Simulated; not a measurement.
**AlAs: single-point calculation**

- system: AlAs (F-43m, 2 atoms in the cell)
- method: DFT, pw91, plane waves, PAW

The structure was built on a prototype by a generator. The geometry comes from this level: r2SCAN.

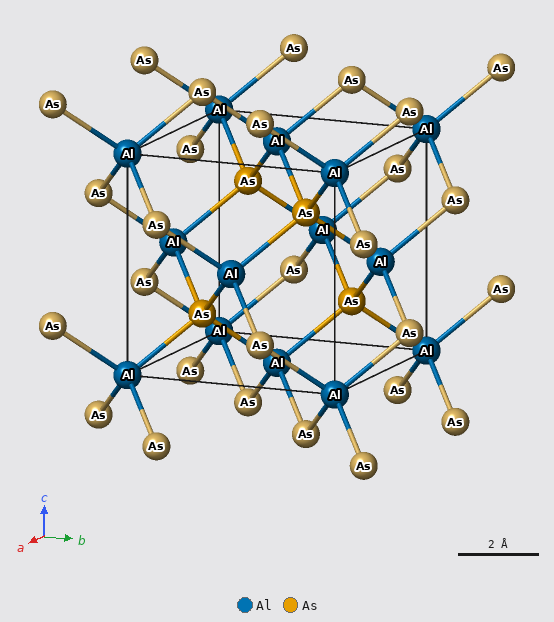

*The input geometry (ball-and-stick view of the cell 4 times as large as that of the calculation, set on its symmetry axes, seen slightly off an axis; neighbours outside the cell are drawn fainter).*

Near neighbours in the crystal (not all of them lie inside the picture): Al has 4 As at 2.46 Å; As has 4 Al at 2.46 Å.

## Input
```yaml
crystal:
  lattice:
    - [0.0, 2.8389246378, 2.8389246378]
    - [2.8389246378, 0.0, 2.8389246378]
    - [2.8389246378, 2.8389246378, 0.0]
  atoms:
    - { symbol: Al, position: [0.0, 0.0, 0.0] }
    - { symbol: As, position: [0.25, 0.25, 0.25] }
kpoints:
  mp_grid: { grid: [6, 6, 6] }
hamiltonian:
  xc: pw91
scf:
  occupations: { method: fixed }
  n_extra_bands: 4
output:
  forces: true
  stress: true
  eigenvalues: true
```

Run on 4 threads of Arm Neoverse N1, 90 GiB of memory available, shared host.

Launch command:
```bash
dft run input.yaml --threads 4 --pin off --max-ram 3686MiB --backend cpu --events-out ev --progress --plain --runs-dir out
```

## Log
```
Error: YAML parse error: error: line 12 column 7: hamiltonian.xc: unknown variant `pw91`, expected one of `lda`, `lda-pw`, `pw92`, `pbe`, `pbesol`, `rpbe`, `revpbe`, `blyp`, `pbe0`, `revpbe0`, `b3lyp`, `b3lyp5`, `hse06`, `wpbeh`, `hiss`, `lc_wpbe`, `cam_b3lyp`, `hf`, `r2scan`, `r2scanh`, `r2scan0`, `r2scan50`
  --> <input>:12:7
   |
10 |   mp_grid: { grid: [6, 6, 6] }
11 | hamiltonian:
12 |   xc: pw91
   |       ^ hamiltonian.xc: unknown variant `pw91`, expected one of `lda`, `lda-pw`, `pw92`, `pbe`, `pbesol`, `rpbe`, `revpbe`, `blyp`, `pbe0`, `revpbe0`, `b3lyp`, `b3lyp5`, `hse06`, `wpbeh`, `hiss`, `lc_wpbe`, `cam_b3lyp`, `hf`, `r2scan`, `r2scanh`, `r2scan0`, `r2scan50`
13 | scf:
14 |   occupations: { method: fixed }
   |
```

## Outcome

| quantity | value |
| --- | --- |
| outcome | refused by the program |
| space group (tolerance 0.01 Å) | F-43m (216) |

Some settings of this run were drawn to be unusual or wrong. The program refused the input: “YAML parse error: error: line 12 column 7: hamiltonian.xc: unknown variant `pw91`, expected one of `lda`, `lda-pw`, `pw92`, `pbe`, `pbesol`, `rpbe`, `revpbe`, `blyp`, `pbe0`, `revpbe0`, `b3lyp`, `b3lyp5`, `hse06`, `wpbeh`, `hiss`, `lc_wpbe`, `cam_b3lyp`, `hf`, `r2scan`, `r2scanh`, `r2scan0`, `r2scan50` --> …”

Run time: the run behind this (2 atoms in its input) lasted 0.02 s of wall time on 4 threads of Arm Neoverse N1. The machine was shared with other jobs. The program was a development build.
